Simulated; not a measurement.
Geometry relaxation of PtB (part 1 of 3)

System: PtB (P-3m1, 14 atoms in the cell).
Method: DFT PBE, scalar-relativistic, plane waves, PAW, no spin polarisation.

The structure was built on a prototype by a generator; it need not be a known phase. It belongs to a series of runs on one base structure; here: stacking ABCABCB. Figures and captions count atoms from 1; the log counts them from 0 in places.

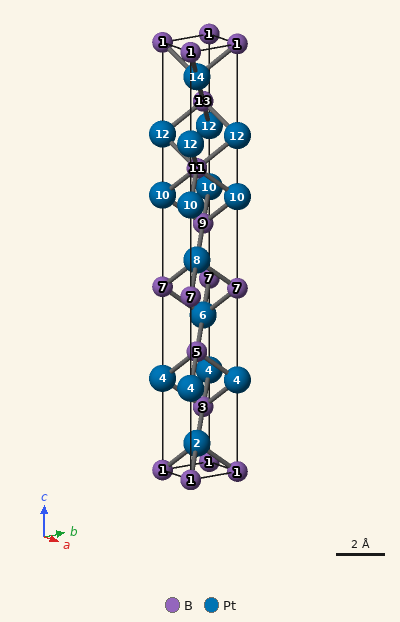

The input geometry (ball-and-stick view of the cell of the calculation, seen slightly off an axis; atoms are numbered from 1 in the order of the input).

### The input
```yaml
crystal:
  lattice:
    - [3.2062324963, 0.0, 0.0]
    - [-1.6031162481, 2.7766787922, 0.0]
    - [0.0, 0.0, 18.3099989852]
  atoms:
    - { symbol: B, position: [0.0, 0.0, 0.0] }
    - { symbol: Pt, position: [0.6666666667, 0.3333333333, 0.0714285714] }
    - { symbol: B, position: [0.3333333333, 0.6666666667, 0.1428571429] }
    - { symbol: Pt, position: [0.0, 0.0, 0.2142857143] }
    - { symbol: B, position: [0.6666666667, 0.3333333333, 0.2857142857] }
    - { symbol: Pt, position: [0.3333333333, 0.6666666667, 0.3571428571] }
    - { symbol: B, position: [0.0, 0.0, 0.4285714286] }
    - { symbol: Pt, position: [0.6666666667, 0.3333333333, 0.5] }
    - { symbol: B, position: [0.3333333333, 0.6666666667, 0.5714285714] }
    - { symbol: Pt, position: [0.0, 0.0, 0.6428571429] }
    - { symbol: B, position: [0.6666666667, 0.3333333333, 0.7142857143] }
    - { symbol: Pt, position: [0.0, 0.0, 0.7857142857] }
    - { symbol: B, position: [0.3333333333, 0.6666666667, 0.8571428571] }
    - { symbol: Pt, position: [0.6666666667, 0.3333333333, 0.9285714286] }
basis:
  ecutwfc: 420
kpoints:
  mp_grid: { grid: [12, 12, 3] }
hamiltonian:
  xc: pbe
scf:
  occupations: { method: gaussian, width: 0.1 }
output:
  forces: true
  stress: true
  eigenvalues: true
  populations: true
relax:
  adjacent_minimum: "off"
  f_tol: 0.01
  max_steps: 45
  cell: { stress_tol: 0.05 }
```

Hardware: 1 thread of Intel Xeon (Granite Rapids), 176 GiB of memory available, shared host.

Run as:
```bash
dft run input.yaml --threads 1 --pin off --max-ram 2560MiB --backend cpu --events-out ev --progress --plain --runs-dir out
```

### Log
```
Engine: dft, x86_64-unknown-linux-gnu
Pseudopotentials: kind: paw
Pseudopotential: B, paw, valence charge 3, recommended cutoff 420 eV (normal), B.paw
Pseudopotential: Pt, paw, valence charge 18, recommended cutoff 420 eV (normal), Pt.paw
Functional definition: PBE
  parameter kappa = 0.804
  parameter beta = 0.06672455060314922
  exchange = pbe_x(kappa = kappa, mu = beta*pi^2/3)
  correlation = pbe_c(beta = beta)
Crystal: 14 atoms, lattice volume = 163.008 Å³
Basis set: ecut = 420 eV, 3241 PW (Γ), exchange–correlation on 48×48×250 points (8 copies of the dense FFT grid, shifted against one another)
Bands: 89, of which v1, the nominal top of the filled ones, is band 74 counted from 1 (73 counted from 0)
Symmetry: 12 space group operations
Space group: P-3m1 (ITA 164), of the structure as read, at distance tolerance 5.5e-5 Å
k-points: 50 of 432
Non-local potential: B, projectors of the file, l = 0: 2, l = 1: 2, l = 2: 1
Non-local potential: Pt, projectors of the file, l = 0: 3, l = 1: 2, l = 2: 2, l = 3: 1
PAW form: soft (Blöchl's): semilocal exchange-correlation on the pseudo side does not see the compensation charge
PAW one-centre angular grid: B, 110 points (default); XC on 64 Gauss nodes
PAW one-centre angular grid: Pt, 590 points (default); XC on 64 Gauss nodes
Initial density: superposition of atomic densities (neutral atoms: chi_scale 0, normalization atom), corrected by the library's trained network
Initial wavefunctions: pseudopotential atomic-orbital guess
Functional: x = pbe(κ = 0.804, μ = 0.2195149727645171), c = pbe(β = 0.06672455060314922)
SCF iter   1: F=—  HF=-88749.033734 eV  |F-HF|=—  |Δ(HF+E_count)|=         —  Δρ=5.87e-3  dr2=4.49e-1  ethr=1.77e-3  ⟨swp⟩=5.5  Hψ=15510  notcnv=0  defer=51
preconditioner: auto → Kerker (q_TF=auto, 2.682 Å⁻¹)  [metal: Δε(μ)=0.005 eV  Ē_g=7.792 eV  σ=0.100 eV  W_gap=0.03  n_scr=68 (ndim 8)  ℏωp=27.7 eV  f_vac=0.000  D(μ)=3.61/eV (n_scr^D=10)]
SCF iter   2: F=—  HF=-88749.030665 eV  |F-HF|=—  |Δ(HF+E_count)|=   3.07e-3  Δρ=3.20e-3  dr2=2.14e-1  ethr=3.05e-4  ⟨swp⟩=1.0  Hψ=5150  notcnv=0  defer=54
SCF iter   3: F=—  HF=-88749.026282 eV  |F-HF|=—  |Δ(HF+E_count)|=   4.38e-3  Δρ=5.82e-4  dr2=1.10e-2  ethr=1.46e-4  ⟨swp⟩=1.0  Hψ=4094  notcnv=0  defer=54
SCF iter   4: F=—  HF=-88749.025975 eV  |F-HF|=—  |Δ(HF+E_count)|=   3.07e-4  Δρ=2.02e-4  dr2=6.29e-4  ethr=7.50e-6  ⟨swp⟩=1.0  Hψ=4094  notcnv=0  defer=54
SCF iter   5: F=—  HF=-88749.025940 eV  |F-HF|=—  |Δ(HF+E_count)|=   3.47e-5  Δρ=5.88e-5  dr2=2.68e-5  ethr=4.28e-7  ⟨swp⟩=1.0  Hψ=4094  notcnv=0  defer=54
SCF iter   6: F=—  HF=-88749.025477 eV  |F-HF|=—  |Δ(HF+E_count)|=   4.64e-4  Δρ=1.47e-5  dr2=4.06e-7  ethr=1.83e-8  ⟨swp⟩=1.3  Hψ=4176  notcnv=0  defer=54
SCF iter   7: F=-88749.025477 eV  HF=-88749.025477 eV  |F-HF|=5.68e-10  |Δ(HF+E_count)|=   4.01e-8  Δρ=4.29e-6  dr2=3.98e-8  ethr=6.80e-11  ⟨swp⟩=8.7  Hψ=17012  notcnv=0
SCF 1 converged in 7 iterations: F = -88749.025477 eV  dr2 = 3.98e-8
  greatest PAW one-centre occupation: 1.000 electrons in one spin orbital (limit 2), on the Pt atom at site 13 (counted from 0), in its partial waves of l = 0
relax step   1: F+E_penalty+E_count = -88749.02547655 eV  Δ(F+E_penalty+E_count) = +0.000e0 eV  max|allowed force component| = 1.239e0 eV/Å  Δτ_max = 0.0000 Å  P = +1.313 GPa  Ω = 163.008 Å³  (7 SCF iters, dr2 threshold 1.00e-7 eV, accepted)
Crystal: 14 atoms, lattice volume = 163.892 Å³
Basis set: ecut = 420 eV, 3265 PW (Γ), exchange–correlation on 48×48×250 points (8 copies of the dense FFT grid, shifted against one another)
Initial density: handed on by an earlier stage of this run
Initial wavefunctions: those handed on with the density
iter 1 solved again at ethr=8.65e-5 eV; its pass at ethr=3.10e-3 eV (dr2=1.27e-1 eV) is discarded
SCF iter   1: F=—  HF=-88749.150292 eV  |F-HF|=—  |Δ(HF+E_count)|=         —  Δρ=9.01e-3  dr2=1.17e-1  ethr=8.65e-5  ⟨swp⟩=1.7  Hψ=17535  notcnv=0
preconditioner: auto → Kerker (q_TF=auto, 2.679 Å⁻¹)  [metal: Δε(μ)=0.037 eV  Ē_g=7.758 eV  σ=0.100 eV  W_gap=0.20  n_scr=68 (ndim 8)  ℏωp=27.7 eV  f_vac=0.000  D(μ)=3.39/eV (n_scr^D=10)]
SCF iter   2: F=—  HF=-88749.142192 eV  |F-HF|=—  |Δ(HF+E_count)|=   8.10e-3  Δρ=4.91e-3  dr2=5.40e-2  ethr=7.99e-5  ⟨swp⟩=1.0  Hψ=4450  notcnv=0
SCF iter   3: F=—  HF=-88749.137772 eV  |F-HF|=—  |Δ(HF+E_count)|=   4.42e-3  Δρ=4.53e-4  dr2=4.23e-3  ethr=3.67e-5  ⟨swp⟩=1.3  Hψ=4542  notcnv=0
SCF iter   4: F=—  HF=-88749.137627 eV  |F-HF|=—  |Δ(HF+E_count)|=   1.44e-4  Δρ=1.58e-4  dr2=3.97e-4  ethr=2.88e-6  ⟨swp⟩=1.0  Hψ=4450  notcnv=0
SCF iter   5: F=—  HF=-88749.137121 eV  |F-HF|=—  |Δ(HF+E_count)|=   5.07e-4  Δρ=6.10e-5  dr2=1.69e-5  ethr=2.70e-7  ⟨swp⟩=1.0  Hψ=4452  notcnv=0
SCF iter   6: F=-88749.137119 eV  HF=-88749.137120 eV  |F-HF|=7.10e-7  |Δ(HF+E_count)|=   7.32e-7  Δρ=1.32e-5  dr2=9.48e-7  ethr=9.52e-10  ⟨swp⟩=4.2  Hψ=16490  notcnv=0
SCF 2 converged in 6 iterations: F = -88749.137119 eV  dr2 = 9.48e-7
relax step   2: F+E_penalty+E_count = -88749.13711919 eV  Δ(F+E_penalty+E_count) = -1.116e-1 eV  max|allowed force component| = 2.977e-1 eV/Å  Δτ_max = 0.0711 Å  P = -0.461 GPa  Ω = 163.892 Å³  energy of the carried Pulay correction = -7.522e-4 eV  (6 SCF iters, dr2 threshold 1.40e-6 eV, accepted)
Crystal: 14 atoms, lattice volume = 163.653 Å³
iter 1 solved again at ethr=3.81e-5 eV; its pass at ethr=3.10e-3 eV (dr2=5.60e-2 eV) is discarded
SCF iter   1: F=—  HF=-88749.172333 eV  |F-HF|=—  |Δ(HF+E_count)|=         —  Δρ=3.95e-3  dr2=5.47e-2  ethr=3.81e-5  ⟨swp⟩=1.7  Hψ=18015  notcnv=0
preconditioner: auto → Kerker (q_TF=auto, 2.680 Å⁻¹)  [metal: Δε(μ)=0.010 eV  Ē_g=7.768 eV  σ=0.100 eV  W_gap=0.06  n_scr=68 (ndim 8)  ℏωp=27.7 eV  f_vac=0.000  D(μ)=3.65/eV (n_scr^D=10)]
SCF iter   2: F=—  HF=-88749.170611 eV  |F-HF|=—  |Δ(HF+E_count)|=   1.72e-3  Δρ=2.20e-3  dr2=2.93e-2  ethr=3.72e-5  ⟨swp⟩=1.0  Hψ=4450  notcnv=0
SCF iter   3: F=—  HF=-88749.169271 eV  |F-HF|=—  |Δ(HF+E_count)|=   1.34e-3  Δρ=3.91e-4  dr2=1.99e-3  ethr=2.00e-5  ⟨swp⟩=1.0  Hψ=4450  notcnv=0
SCF iter   4: F=—  HF=-88749.169177 eV  |F-HF|=—  |Δ(HF+E_count)|=   9.40e-5  Δρ=9.80e-5  dr2=1.26e-4  ethr=1.35e-6  ⟨swp⟩=1.0  Hψ=4450  notcnv=0
SCF iter   5: F=—  HF=-88749.168688 eV  |F-HF|=—  |Δ(HF+E_count)|=   4.89e-4  Δρ=3.68e-5  dr2=4.40e-6  ethr=8.54e-8  ⟨swp⟩=1.9  Hψ=4703  notcnv=0
SCF iter   6: F=-88749.168687 eV  HF=-88749.168688 eV  |F-HF|=2.56e-7  |Δ(HF+E_count)|=   5.43e-7  Δρ=9.09e-6  dr2=3.64e-7  ethr=9.52e-10  ⟨swp⟩=5.5  Hψ=16933  notcnv=0
SCF 3 converged in 6 iterations: F = -88749.168687 eV  dr2 = 3.64e-7
relax step   3: F+E_penalty+E_count = -88749.16868725 eV  Δ(F+E_penalty+E_count) = -3.157e-2 eV  max|allowed force component| = 3.002e-1 eV/Å  Δτ_max = 0.0250 Å  P = +0.031 GPa  Ω = 163.653 Å³  energy of the carried Pulay correction = -5.491e-4 eV  (6 SCF iters, dr2 threshold 1.40e-6 eV, accepted)
Crystal: 14 atoms, lattice volume = 164.354 Å³
Basis set: ecut = 420 eV, 3275 PW (Γ), exchange–correlation on 48×48×250 points (8 copies of the dense FFT grid, shifted against one another)
iter 1 solved again at ethr=5.23e-4 eV; its pass at ethr=3.10e-3 eV (dr2=7.69e-1 eV) is discarded
SCF iter   1: F=—  HF=-88749.278886 eV  |F-HF|=—  |Δ(HF+E_count)|=         —  Δρ=9.96e-3  dr2=7.71e-1  ethr=5.23e-4  ⟨swp⟩=1.6  Hψ=19036  notcnv=0
preconditioner: auto → Kerker (q_TF=auto, 2.678 Å⁻¹)  [metal: Δε(μ)=0.009 eV  Ē_g=7.769 eV  σ=0.100 eV  W_gap=0.05  n_scr=68 (ndim 8)  ℏωp=27.6 eV  f_vac=0.000  D(μ)=4.60/eV (n_scr^D=18)]
SCF iter   2: F=—  HF=-88749.258178 eV  |F-HF|=—  |Δ(HF+E_count)|=   2.07e-2  Δρ=5.52e-3  dr2=2.49e-1  ethr=5.23e-4  ⟨swp⟩=1.0  Hψ=4450  notcnv=0
SCF iter   3: F=—  HF=-88749.246136 eV  |F-HF|=—  |Δ(HF+E_count)|=   1.20e-2  Δρ=1.08e-3  dr2=2.62e-2  ethr=1.69e-4  ⟨swp⟩=1.0  Hψ=4450  notcnv=0
SCF iter   4: F=—  HF=-88749.245117 eV  |F-HF|=—  |Δ(HF+E_count)|=   1.02e-3  Δρ=5.95e-4  dr2=1.46e-3  ethr=1.78e-5  ⟨swp⟩=1.0  Hψ=4450  notcnv=0
SCF iter   5: F=—  HF=-88749.245011 eV  |F-HF|=—  |Δ(HF+E_count)|=   1.06e-4  Δρ=2.26e-4  dr2=6.28e-4  ethr=9.95e-7  ⟨swp⟩=2.0  Hψ=5781  notcnv=0
SCF iter   6: F=—  HF=-88749.244503 eV  |F-HF|=—  |Δ(HF+E_count)|=   5.09e-4  Δρ=5.03e-5  dr2=6.30e-6  ethr=4.27e-7  ⟨swp⟩=1.0  Hψ=4450  notcnv=0
SCF iter   7: F=—  HF=-88749.244502 eV  |F-HF|=—  |Δ(HF+E_count)|=   6.01e-7  Δρ=2.31e-5  dr2=1.86e-6  ethr=9.52e-10  ⟨swp⟩=6.0  Hψ=17065  notcnv=0
SCF iter   8: F=-88749.244501 eV  HF=-88749.244502 eV  |F-HF|=9.79e-7  |Δ(HF+E_count)|=   8.22e-8  Δρ=8.74e-6  dr2=1.08e-6  ethr=9.52e-10  ⟨swp⟩=3.8  Hψ=11810  notcnv=0
the search or the solves at the SCF's close seem to have found levels that the self-consistency loop had missed (the run counts 1). By its estimate they hold under 1e-12 electrons; where the run keeps them, the occupations were computed again with them
SCF 4 converged in 8 iterations: F = -88749.244501 eV  dr2 = 1.08e-6
  greatest PAW one-centre occupation: 1.000 electrons in one spin orbital (limit 2), on the Pt atom at site 5 (counted from 0), in its partial waves of l = 0
relax step   4: F+E_penalty+E_count = -88749.24450089 eV  Δ(F+E_penalty+E_count) = -7.581e-2 eV  max|allowed force component| = 4.129e-1 eV/Å  Δτ_max = 0.0628 Å  P = -0.197 GPa  Ω = 164.354 Å³  energy of the carried Pulay correction = -1.144e-3 eV  (8 SCF iters, dr2 threshold 1.40e-6 eV, accepted)
Crystal: 14 atoms, lattice volume = 164.164 Å³
Basis set: ecut = 420 eV, 3287 PW (Γ), exchange–correlation on 48×48×250 points (8 copies of the dense FFT grid, shifted against one another)
iter 1 solved again at ethr=1.69e-3 eV; its pass at ethr=3.10e-3 eV (dr2=2.49e0 eV) is discarded
SCF iter   1: F=—  HF=-88749.195567 eV  |F-HF|=—  |Δ(HF+E_count)|=         —  Δρ=3.20e-2  dr2=2.48e0  ethr=1.69e-3  ⟨swp⟩=1.5  Hψ=19724  notcnv=0
preconditioner: auto → Kerker (q_TF=auto, 2.679 Å⁻¹)  [metal: Δε(μ)=0.014 eV  Ē_g=7.991 eV  σ=0.100 eV  W_gap=0.08  n_scr=68 (ndim 8)  ℏωp=27.6 eV  f_vac=0.000  D(μ)=4.39/eV (n_scr^D=12)]
SCF iter   2: F=—  HF=-88749.018337 eV  |F-HF|=—  |Δ(HF+E_count)|=   1.77e-1  Δρ=1.73e-2  dr2=9.33e-1  ethr=1.69e-3  ⟨swp⟩=2.0  Hψ=4848  notcnv=0
SCF iter   3: F=—  HF=-88748.938282 eV  |F-HF|=—  |Δ(HF+E_count)|=   8.01e-2  Δρ=4.10e-3  dr2=2.32e-1  ethr=6.35e-4  ⟨swp⟩=1.9  Hψ=5027  notcnv=0  defer=40
SCF iter   4: F=—  HF=-88748.924776 eV  |F-HF|=—  |Δ(HF+E_count)|=   1.35e-2  Δρ=2.03e-3  dr2=3.62e-2  ethr=1.58e-4  ⟨swp⟩=1.1  Hψ=4553  notcnv=0  defer=42
SCF iter   5: F=—  HF=-88748.923702 eV  |F-HF|=—  |Δ(HF+E_count)|=   1.07e-3  Δρ=6.99e-4  dr2=4.60e-3  ethr=2.46e-5  ⟨swp⟩=1.0  Hψ=4452  notcnv=0  defer=42
SCF iter   6: F=—  HF=-88748.923486 eV  |F-HF|=—  |Δ(HF+E_count)|=   2.16e-4  Δρ=2.97e-4  dr2=6.34e-4  ethr=3.13e-6  ⟨swp⟩=1.7  Hψ=4610  notcnv=0  defer=42
SCF iter   7: F=—  HF=-88748.922965 eV  |F-HF|=—  |Δ(HF+E_count)|=   5.21e-4  Δρ=9.28e-5  dr2=6.57e-5  ethr=4.31e-7  ⟨swp⟩=1.5  Hψ=4203  notcnv=0  defer=106
SCF iter   8: F=—  HF=-88748.922962 eV  |F-HF|=—  |Δ(HF+E_count)|=   3.04e-6  Δρ=4.20e-5  dr2=5.72e-6  ethr=4.47e-8  ⟨swp⟩=1.7  Hψ=4330  notcnv=0  defer=112
SCF iter   9: F=—  HF=-88748.922961 eV  |F-HF|=—  |Δ(HF+E_count)|=   6.10e-7  Δρ=1.52e-5  dr2=1.49e-6  ethr=9.52e-10  ⟨swp⟩=8.6  Hψ=17971  notcnv=0
SCF iter  10: F=-88748.922961 eV  HF=-88748.922961 eV  |F-HF|=7.19e-8  |Δ(HF+E_count)|=   9.72e-8  Δρ=5.36e-6  dr2=1.09e-7  ethr=9.52e-10  ⟨swp⟩=3.1  Hψ=11649  notcnv=0
the search or the solves at the SCF's close seem to have found levels that the self-consistency loop had missed (the run counts 1). By its estimate they hold under 1e-12 electrons; where the run keeps them, the occupations were computed again with them
SCF 5 converged in 10 iterations: F = -88748.922961 eV  dr2 = 1.09e-7
relax step   5: F+E_penalty+E_count = -88748.92296094 eV  Δ(F+E_penalty+E_count) = +3.215e-1 eV  max|allowed force component| = 1.350e0 eV/Å  Δτ_max = 0.1946 Å  P = +8.877 GPa  Ω = 164.164 Å³  energy of the carried Pulay correction = -9.823e-4 eV  (10 SCF iters, dr2 threshold 1.40e-6 eV, rejected (line search))
Crystal: 14 atoms, lattice volume = 166.256 Å³
Basis set: ecut = 420 eV, 3313 PW (Γ), exchange–correlation on 48×48×250 points (8 copies of the dense FFT grid, shifted against one another)
iter 1 solved again at ethr=1.32e-3 eV; its pass at ethr=3.10e-3 eV (dr2=1.94e0 eV) is discarded
```

The PBE cell relaxation behind this (14 atoms in its input) needed 4.9 min of wall time on one thread of Intel Xeon 6975P-C (Granite Rapids). The machine was shared, and the program was a development build.
